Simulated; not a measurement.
# TiSe: geometry relaxation

- system: TiSe (P6/mmm, 6 atoms in the cell)
- method: DFT PBE, scalar-relativistic, plane waves, PAW, no spin polarisation

The structure was made by a generator, so it may or may not be a known phase. Figures and captions count atoms from 1; the log counts them from 0 in places.

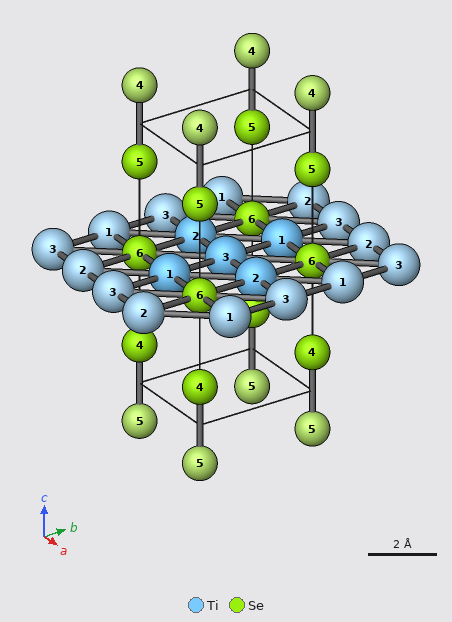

Fig. 1: The structure as given in the input (ball-and-stick view of the cell of the calculation, seen slightly off an axis; neighbours outside the cell are drawn fainter; atoms are numbered from 1 in the order of the input). An atom can appear more than once, as a periodic image.

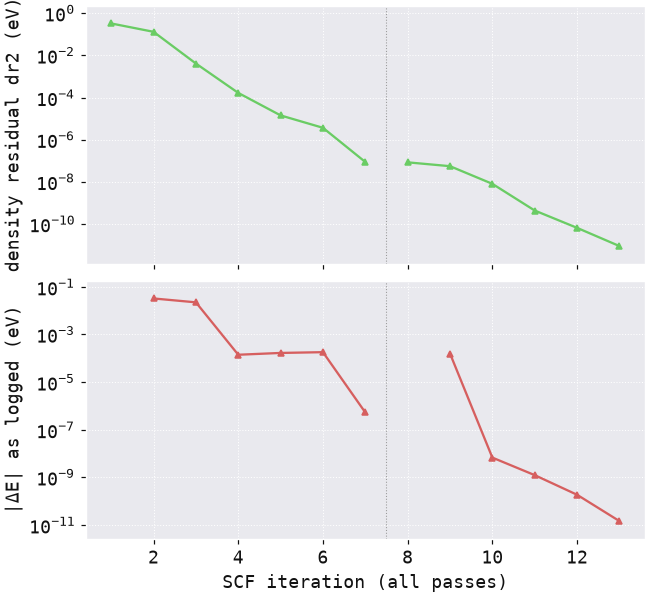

Fig. 2: Convergence of the self-consistent field: density residual dr2 and size of the energy change against the SCF iteration. The dotted lines part the SCF passes of the relaxation: geometry steps, rejected trials and re-solves on a re-selected basis. The passes take 7 and 6 iterations.

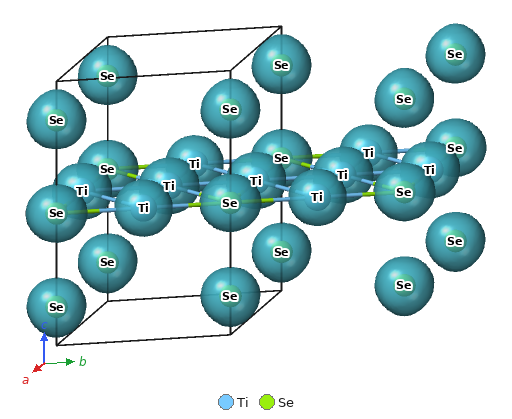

Fig. 3: Isosurface of the valence electron density at 0.8 e/Å³ (cyan), seen slightly off an axis. Sticks mark near contacts. The outline is the cell set on symmetry axes. At this value the density breaks into separate islands; it holds about 75 % of the electrons treated as valence (semicore included). It is pinched off along the Se–Se (2.34 Å), Ti–Ti (2.60 Å) and Ti–Se (2.60 Å) contacts. On the grid the lowest density along these lines, outside the cores, is 0.65 e/Å³ (Se–Se, 2.34 Å), 0.32 e/Å³ (Ti–Ti, 2.60 Å) and 0.31 e/Å³ (Ti–Se, 2.60 Å). The fields are those of the smooth PAW valence density.

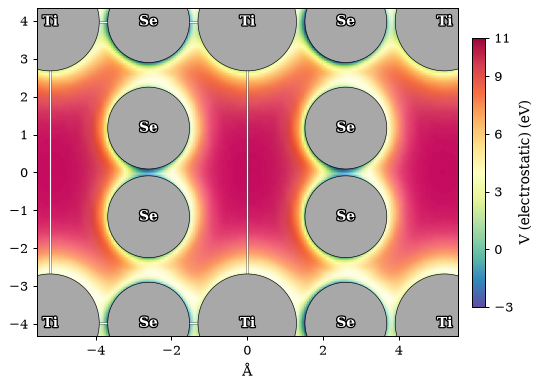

Fig. 4: Electrostatic potential (local pseudopotential plus Hartree) felt by an electron on the (100) plane of the conventional cell. Grey discs, where drawn, cover atomic cores. Outside the cores the potential energy rises away from the atoms and is highest about 2.8 Å from the nearest atoms; outside the discs it spans about 13 eV, and its zero is arbitrary.

These pictures come from the run below.

The input:
```yaml
crystal:
  lattice:
    - [5.2070342839, 0.0, 0.0]
    - [-2.6035171419, 4.5094239682, 0.0]
    - [0.0, 0.0, 7.9619388457]
  atoms:
    - { symbol: Ti, position: [0.5, 0.0, 0.5] }
    - { symbol: Ti, position: [0.0, 0.5, 0.5] }
    - { symbol: Ti, position: [0.5, 0.5, 0.5] }
    - { symbol: Se, position: [0.0, 0.0, 0.1470138047] }
    - { symbol: Se, position: [0.0, 0.0, 0.8529861953] }
    - { symbol: Se, position: [0.0, 0.0, 0.5] }
basis:
  ecutwfc: 420
kpoints:
  mp_grid: { grid: [12, 12, 6] }
hamiltonian:
  xc: pbe
scf:
  occupations: { method: gaussian, width: 0.1 }
output:
  forces: true
  stress: true
  eigenvalues: true
  write_density: true
  write_potential: true
  elf: true
  volumetric_format: npy
relax:
  adjacent_minimum: "off"
  f_tol: 0.01
  max_steps: 80
  cell: { stress_tol: 0.05 }
```

Command:
```bash
dft run input.yaml --threads 1 --pin off --max-ram 2560MiB --backend cpu --events-out ev --progress --plain --runs-dir out
```

The program's output:
```
Engine: dft, aarch64-unknown-linux-gnu
Pseudopotentials: kind: paw
Pseudopotential: Ti, paw, valence charge 12, recommended cutoff 420 eV (normal), Ti.paw
Pseudopotential: Se, paw, valence charge 16, recommended cutoff 420 eV (normal), Se.paw
Functional definition: PBE
  parameter kappa = 0.804
  parameter beta = 0.06672455060314922
  exchange = pbe_x(kappa = kappa, mu = beta*pi^2/3)
  correlation = pbe_c(beta = beta)
Crystal: 6 atoms, lattice volume = 186.952 Å³
Basis set: ecut = 420 eV, 3585 PW (Γ), exchange–correlation on 72×72×108 points (8 copies of the dense FFT grid, shifted against one another)
Bands: 51, of which v1, the nominal top of the filled ones, is band 42 counted from 1 (41 counted from 0)
Symmetry: 24 space group operations
Space group: P6/mmm (ITA 191), of the structure as read, at distance tolerance 5.7e-5 Å
k-points: 76 of 864
Non-local potential: Ti, projectors of the file, l = 0: 3, l = 1: 2, l = 2: 3, l = 3: 1
Non-local potential: Se, projectors of the file, l = 0: 2, l = 1: 2, l = 2: 3, l = 3: 1
PAW form: soft (Blöchl's): semilocal exchange-correlation on the pseudo side does not see the compensation charge
PAW one-centre angular grid: Ti, 590 points (default); XC on 64 Gauss nodes
PAW one-centre angular grid: Se, 590 points (default); XC on 64 Gauss nodes
Initial density: superposition of atomic densities (neutral atoms: chi_scale 0, normalization atom), corrected by the library's trained network
Initial wavefunctions: pseudopotential atomic-orbital guess
Functional: x = pbe(κ = 0.804, μ = 0.2195149727645171), c = pbe(β = 0.06672455060314922)
SCF iter   1: F=—  HF=-23903.593901 eV  |F-HF|=—  |Δ(HF+E_count)|=         —  Δρ=1.00e-2  dr2=3.29e-1  ethr=1.77e-3  ⟨swp⟩=5.8  Hψ=13889  notcnv=0
preconditioner: auto → LDOS  [metal: Δε(μ)=0.008 eV  Ē_g=5.667 eV  σ=0.100 eV  W_gap=0.04  n_scr=36 (ndim 8)  ℏωp=14.9 eV  f_vac=0.258  D(μ)=4.82/eV (n_scr^D=34)  β→1.0]
SCF iter   2: F=—  HF=-23903.561292 eV  |F-HF|=—  |Δ(HF+E_count)|=   3.26e-2  Δρ=6.70e-3  dr2=1.32e-1  ethr=3.91e-4  ⟨swp⟩=2.2  Hψ=6191  notcnv=0  defer=133
SCF iter   3: F=—  HF=-23903.538848 eV  |F-HF|=—  |Δ(HF+E_count)|=   2.24e-2  Δρ=1.20e-3  dr2=4.13e-3  ethr=1.57e-4  ⟨swp⟩=2.0  Hψ=7031  notcnv=0  defer=133
SCF iter   4: F=—  HF=-23903.538707 eV  |F-HF|=—  |Δ(HF+E_count)|=   1.41e-4  Δρ=3.14e-4  dr2=1.67e-4  ethr=4.92e-6  ⟨swp⟩=2.0  Hψ=6908  notcnv=0  defer=131
SCF iter   5: F=—  HF=-23903.538875 eV  |F-HF|=—  |Δ(HF+E_count)|=   1.68e-4  Δρ=9.35e-5  dr2=1.43e-5  ethr=1.98e-7  ⟨swp⟩=2.0  Hψ=6736  notcnv=0  defer=131
SCF iter   6: F=—  HF=-23903.539055 eV  |F-HF|=—  |Δ(HF+E_count)|=   1.81e-4  Δρ=3.36e-5  dr2=3.69e-6  ethr=1.70e-8  ⟨swp⟩=2.0  Hψ=6840  notcnv=0  defer=131
SCF iter   7: F=-23903.539056 eV  HF=-23903.539056 eV  |F-HF|=3.62e-8  |Δ(HF+E_count)|=   5.31e-7  Δρ=7.14e-6  dr2=8.83e-8  ethr=1.19e-10  ⟨swp⟩=12.8  Hψ=28005  notcnv=0
SCF 1 converged in 7 iterations: F = -23903.539056 eV  dr2 = 8.83e-8
  greatest PAW one-centre occupation: 1.000 electrons in one spin orbital (limit 2), on the Se atom at site 4 (counted from 0), in its partial waves of l = 2
relax step   1: F+E_penalty+E_count = -23903.53905577 eV  Δ(F+E_penalty+E_count) = +0.000e0 eV  max|allowed force component| = 5.685e-3 eV/Å  Δτ_max = 0.0000 Å  P = +0.025 GPa  Ω = 186.952 Å³  (7 SCF iters, dr2 threshold 1.00e-7 eV, accepted)
Initial density: handed on by an earlier stage of this run
Initial wavefunctions: pseudopotential atomic-orbital guess (no wavefunctions were taken with the density)
iter 1 solved again at ethr=3.02e-7 eV; its pass at ethr=3.10e-3 eV (dr2=2.54e-4 eV) is discarded
SCF iter   1: F=—  HF=-23903.538897 eV  |F-HF|=—  |Δ(HF+E_count)|=         —  Δρ=6.99e-6  dr2=8.49e-8  ethr=3.02e-7  ⟨swp⟩=3.6  Hψ=23206  notcnv=0
eigensolver tolerance schedule: the retry pair's looser diagonalisation over-reported the residual by 2984.06 of it (diagonalisation noise at 0.41 of the residual, at the tolerance the schedule requests for it); recorded, not acted on — ethr = c·dr2/N_el stays at c = 1.0e-1
preconditioner: auto → LDOS  [metal: Δε(μ)=0.008 eV  Ē_g=5.752 eV  σ=0.100 eV  W_gap=0.05  n_scr=36 (ndim 8)  ℏωp=14.9 eV  f_vac=0.251  D(μ)=5.21/eV (n_scr^D=34)  β→1.0]
SCF iter   2: F=—  HF=-23903.539056 eV  |F-HF|=—  |Δ(HF+E_count)|=   1.59e-4  Δρ=3.30e-6  dr2=5.58e-8  ethr=1.01e-10  ⟨swp⟩=3.1  Hψ=8208  notcnv=0
SCF iter   3: F=—  HF=-23903.539056 eV  |F-HF|=—  |Δ(HF+E_count)|=   6.76e-9  Δρ=1.59e-6  dr2=8.12e-9  ethr=6.65e-11  ⟨swp⟩=2.0  Hψ=6823  notcnv=0
SCF iter   4: F=—  HF=-23903.539056 eV  |F-HF|=—  |Δ(HF+E_count)|=   1.24e-9  Δρ=4.86e-7  dr2=4.40e-10  ethr=9.67e-12  ⟨swp⟩=2.0  Hψ=4847  notcnv=0
SCF iter   5: F=—  HF=-23903.539056 eV  |F-HF|=—  |Δ(HF+E_count)|=  1.86e-10  Δρ=1.62e-7  dr2=6.63e-11  ethr=1.00e-12  ⟨swp⟩=2.0  Hψ=6862  notcnv=0
SCF iter   6: F=-23903.539056 eV  HF=-23903.539056 eV  |F-HF|=0.00e0  |Δ(HF+E_count)|=  1.46e-11  Δρ=6.38e-8  dr2=9.07e-12  ethr=1.00e-12  ⟨swp⟩=6.8  Hψ=18422  notcnv=0
SCF 2 converged in 6 iterations: F = -23903.539056 eV  dr2 = 9.07e-12
relax step   2: F+E_penalty+E_count = -23903.53905580 eV  Δ(F+E_penalty+E_count) = -3.551e-8 eV  max|allowed force component| = 5.834e-3 eV/Å  Δτ_max = 0.0000 Å  P = +0.025 GPa  Ω = 186.952 Å³  stress off target by 4.67e-2 GPa  SCF on the basis re-selected at this cell (its energy is not comparable with the rows above)  (6 SCF iters)
basis re-selected at this cell: Δ(F+E_penalty+E_count) = -3.551e-8 eV, ΔP = -0.000 GPa vs the last step (what re-selecting the basis moved, of the pressure what is left beyond the Pulay correction that the steps carried, after the strain that the cell walked since its last selection, with what the two solves' SCF thresholds leave and, on support functions, any second-order correction that the steps lacked; it is no measure of the basis error at this ecutwfc). This SCF's stress stands 4.67e-2 GPa from its target on what of the cell is left free (relax.cell.stress_tol is 5.00e-2 GPa) and its largest allowed force component is 5.83e-3 eV/Å (relax.f_tol is 1.00e-2 eV/Å): within both
SCF converged after 6 iterations
Free energy (F): -23903.539056 eV
Harris-Foulkes:  -23903.539056 eV  (|F-HF|=0.00e0)
Internal energy: -23903.513022 eV  (E = F + TS)
E sigma→0 (E₀):  -23903.526039 eV
Entropy (-TS):   -0.026034 eV (-4.339 meV/atom)
Fermi energy:    5.706345 eV
--- Per-component energies (eV) ---
  E_band       = -2044.460949
  E_kinetic    = 1176.157251
  E_local      = -14882.312122  (includes V_loc(G=0)·N_el)
  E_nonlocal   = -1752.298179
  E_hartree    = 6968.216097
  E_xc         = -601.925201
  E_vxc        = -656.160885  (∫ρ·V_xc dr)
  E_paw        = -8882.932181  (= ΣΔE_a)
  E_vpaw       = 133.722318  (= ΣTr[D̂ρ^β])
  E_aug_tail   = -0.001413  (compensation charges beyond the density's cutoff)
  E_ewald      = -5928.417275
  E_smearing   = -0.026034  (= −TS)
  E_closure    = 0.000000  (closes the sum)
  Σ components = -23903.539056   (vs F -23903.539056, Δ=0.00e0)
--- Forces (eV/Å), atoms counted from 1 ---
  atom   1  Ti     0.00000000     0.00000000     0.00000000
  atom   2  Ti     0.00000000     0.00000000     0.00000000
  atom   3  Ti     0.00000000    -0.00000000     0.00000000
  atom   4  Se     0.00000000     0.00000000    -0.00583434
  atom   5  Se     0.00000000    -0.00000000     0.00583434
  atom   6  Se     0.00000000     0.00000000     0.00000000
  max |Σ_I F_I| component: 5.78e-19 eV/Å
--- Stress (GPa, compression-positive) ---
        0.046685       0.000000       0.000000
        0.000000       0.046685       0.000000
        0.000000       0.000000      -0.018417
  P = ⅓ Tr σ = 0.0250 GPa (0.250 kbar)
--- Band table (eV; the first three rows and the last of 76) ---
  k-point 0: bands = ["-51.3055", "-51.0965", "-51.0965", "-43.2736", "-43.2461", "-43.2461", "-43.1994", "-43.1994", "-42.2014", "-42.1164", "-42.1164", "-42.1111", "-42.0888", "-42.0888", "-41.9693", "-41.9693", "-41.9666", "-41.9666", "-27.9344", "-27.8273", "-27.8209", "-27.8209", "-27.6624", "-27.6624", "-27.2259", "-26.7514", "-26.7514", "-9.3525", "-7.9333", "-5.6964", "1.2754", "1.2754", "1.6432", "1.8478", "2.5796", "3.5762", "3.5762", "3.9860", "3.9860", "4.2918", "4.3085", "4.3085", "5.5847", "6.1920", "6.1920", "7.1033", "7.2385", "7.2385", "7.7441", "7.8181", "7.8181"]
  k-point 1: bands = ["-51.3055", "-51.0965", "-51.0965", "-43.2736", "-43.2461", "-43.2461", "-43.1994", "-43.1994", "-42.2014", "-42.1164", "-42.1164", "-42.1111", "-42.0888", "-42.0888", "-41.9693", "-41.9693", "-41.9666", "-41.9666", "-27.9344", "-27.8273", "-27.8209", "-27.8209", "-27.6624", "-27.6624", "-27.2259", "-26.7514", "-26.7514", "-9.3255", "-8.0204", "-5.5727", "0.6795", "1.2864", "1.2864", "2.4670", "3.0924", "3.4241", "3.4241", "3.9861", "3.9861", "4.2915", "4.5376", "4.5376", "5.5885", "6.0994", "6.0994", "7.0956", "7.2409", "7.2409", "7.6385", "7.8192", "7.8192"]
  k-point 2: bands = ["-51.3055", "-51.0965", "-51.0965", "-43.2736", "-43.2461", "-43.2461", "-43.1994", "-43.1994", "-42.2014", "-42.1164", "-42.1164", "-42.1111", "-42.0888", "-42.0888", "-41.9693", "-41.9693", "-41.9666", "-41.9666", "-27.9344", "-27.8273", "-27.8209", "-27.8209", "-27.6624", "-27.6624", "-27.2259", "-26.7514", "-26.7514", "-9.2636", "-8.1879", "-5.3280", "-0.0891", "1.3094", "1.3094", "2.4989", "3.2211", "3.2211", "3.9862", "3.9862", "4.2909", "4.3172", "4.9674", "4.9674", "5.5565", "5.8404", "5.8404", "7.0620", "7.2458", "7.2458", "7.4484", "7.8215", "7.8215"]
  k-point 75: bands = ["-51.2019", "-51.2019", "-51.0968", "-43.2740", "-43.2461", "-43.2461", "-43.2000", "-43.2000", "-42.2014", "-42.1164", "-42.1164", "-42.1111", "-42.0888", "-42.0888", "-41.9693", "-41.9693", "-41.9666", "-41.9666", "-27.7451", "-27.7451", "-27.7365", "-27.6629", "-27.5971", "-27.5971", "-27.2851", "-27.2851", "-26.8574", "-8.8568", "-8.2462", "-5.1379", "-0.4696", "-0.2105", "-0.2105", "2.8249", "2.8249", "4.4422", "4.4422", "4.6484", "5.1167", "5.1327", "5.1327", "5.3419", "5.3419", "6.5146", "6.5146", "6.8705", "6.8705", "6.9308", "7.0707", "7.0707", "7.3675"]
--- Relaxed structure (1 steps of the walk, 1 accepted, 1 SCFs on fresh bases) ---
  F+E_penalty+E_count = -23903.53905580 eV   max|allowed force component| = 5.834e-3 eV/Å   (the final SCF, on the basis selected at the relaxed cell)
  cell:  # Å, volume = 186.9521 Å³
    - [5.207034283880421, -2.8867516339194745e-11, 0.0]
    - [-2.6035171419152103, 4.50942396823139, 0.0]
    - [0.0, 0.0, 7.9619388457]
  atoms:
    - { symbol: Ti, position: [0.5, 4.0389678347315804e-28, 0.49999999999999994] }
    - { symbol: Ti, position: [0.0, 0.4999999999999999, 0.49999999999999994] }
    - { symbol: Ti, position: [0.49999999999999994, 0.4999999999999999, 0.49999999999999994] }
    - { symbol: Se, position: [0.0, 0.0, 0.1470138047] }
    - { symbol: Se, position: [0.0, 0.0, 0.8529861952999999] }
    - { symbol: Se, position: [0.0, 0.0, 0.49999999999999994] }
```

Trajectory as extended XYZ (Å, eV, eV/Å), 2 frames, from step=1 to step=2:
```
6
Lattice="5.2070 0.0000 0.0000 -2.6035 4.5094 0.0000 0.0000 0.0000 7.9619" Properties=species:S:1:pos:R:3:forces:R:3 step=1 energy=-23903.53906 pressure_GPa=0.03
Ti    2.6035    0.0000    3.9810    0.0000   0.0000   0.0000
Ti   -1.3018    2.2547    3.9810    0.0000   0.0000   0.0000
Ti    1.3018    2.2547    3.9810    0.0000   0.0000   0.0000
Se    0.0000    0.0000    1.1705    0.0000   0.0000  -0.0057
Se    0.0000    0.0000    6.7914    0.0000   0.0000   0.0057
Se    0.0000    0.0000    3.9810    0.0000   0.0000   0.0000
6
Lattice="5.2070 0.0000 0.0000 -2.6035 4.5094 0.0000 0.0000 0.0000 7.9619" Properties=species:S:1:pos:R:3:forces:R:3 step=2 energy=-23903.53906 pressure_GPa=0.02
Ti    2.6035    0.0000    3.9810    0.0000   0.0000   0.0000
Ti   -1.3018    2.2547    3.9810    0.0000   0.0000   0.0000
Ti    1.3018    2.2547    3.9810    0.0000   0.0000   0.0000
Se    0.0000    0.0000    1.1705    0.0000   0.0000  -0.0058
Se    0.0000    0.0000    6.7914    0.0000   0.0000   0.0058
Se    0.0000    0.0000    3.9810    0.0000   0.0000   0.0000
```

Summary:

```csv
quantity,value
outcome,converged
space group (tolerance 0.01 Å),P6/mmm (191)
electrons treated,84
free energy,−23903.5391 eV
Fermi energy,5.706 eV
gap on the k-point mesh,none (metallic)
pressure,0.02 GPa
final volume,186.95 Å³
largest force (length of the vector) at the end,0.006 eV/Å
final cell,"a = 5.207 Å, b = 5.207 Å, c = 7.962 Å, α = 90.00°, β = 90.00°, γ = 120.00°"
hardware,"1 thread of Arm Neoverse V1, 24 GiB of memory available, shared host"
wall time,97 s
peak memory,0.76 GiB
```
